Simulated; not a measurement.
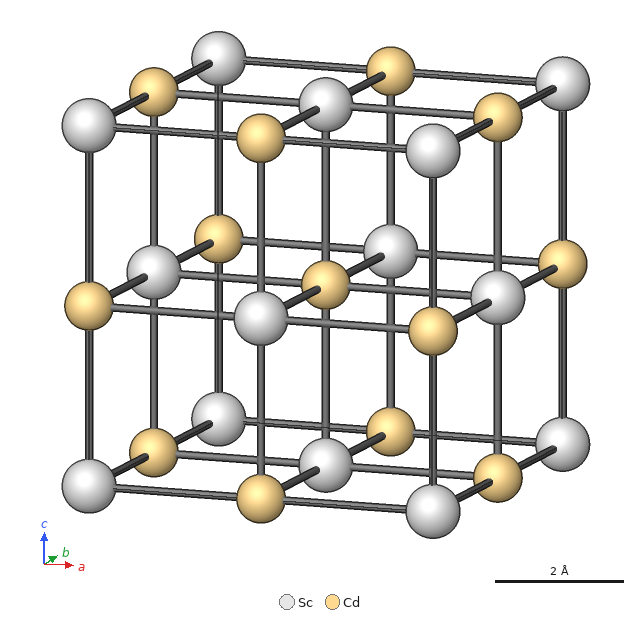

Crystal structure, ball-and-stick style, seen slightly off an axis. One conventional unit cell is outlined, and atoms on its boundary appear in each equivalent place. Cell: a = 5.75 Å, b = 5.75 Å, c = 5.75 Å, α = 90.00°, β = 90.00°, γ = 90.00°.

Where the cell comes from: a generated cell, made by putting these elements into a known structure type (the compound may or may not exist in this form). No relaxation was applied. It was run through an electronic-structure code as a DFT input.

### Describe the crystal.

Chemical formula ScCd. The structure has Fm-3m (No. 225) symmetry and a face-centred cubic lattice. This arrangement goes by the name rock salt (NaCl type). Counting shared atoms by their share gives 4 Sc, 4 Cd, or 8 atoms. Each Sc has six Cd in an octahedral arrangement at about 2.9 Å. Cd is linked to six Sc in an octahedral arrangement at about 2.9 Å. The bonds build a three-dimensional framework.

Level of theory and settings: DFT, PAW plane waves, r2SCAN, spin-orbit, 500 eV cutoff, k-points about 0.19 Å⁻¹ apart, Gaussian smearing of 0.23 eV, no moments seeded, so the run stays non-magnetic, spinor wavefunctions.

### What is the band gap, if any?

No gap: in this calculation bands cross the Fermi level.

### How are the electrons shared out in a Bader analysis?

Sc +1.44 e; Cd -1.44 e.

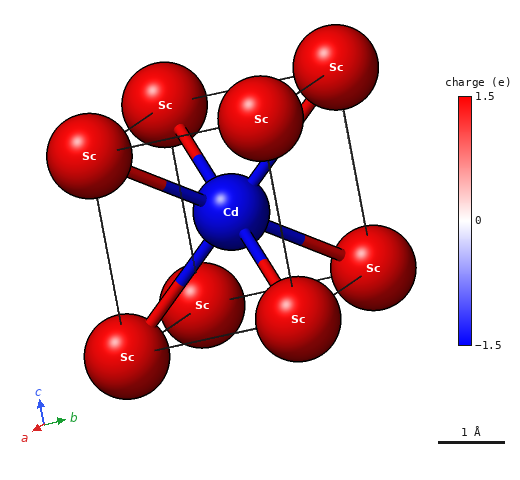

The atoms coloured by those charges. The run's cell of 2 atoms is drawn, so axes and origin can differ from the first picture.

### Is this the optimised geometry for these settings?

No. All forces vanish to within 0.01 eV/Å. The pressure is 2.6 GPa, so the cell would expand.

The run behind this (2 atoms in its input) took 27 s of wall time on 2 threads (processor not recorded). The program was a development build.
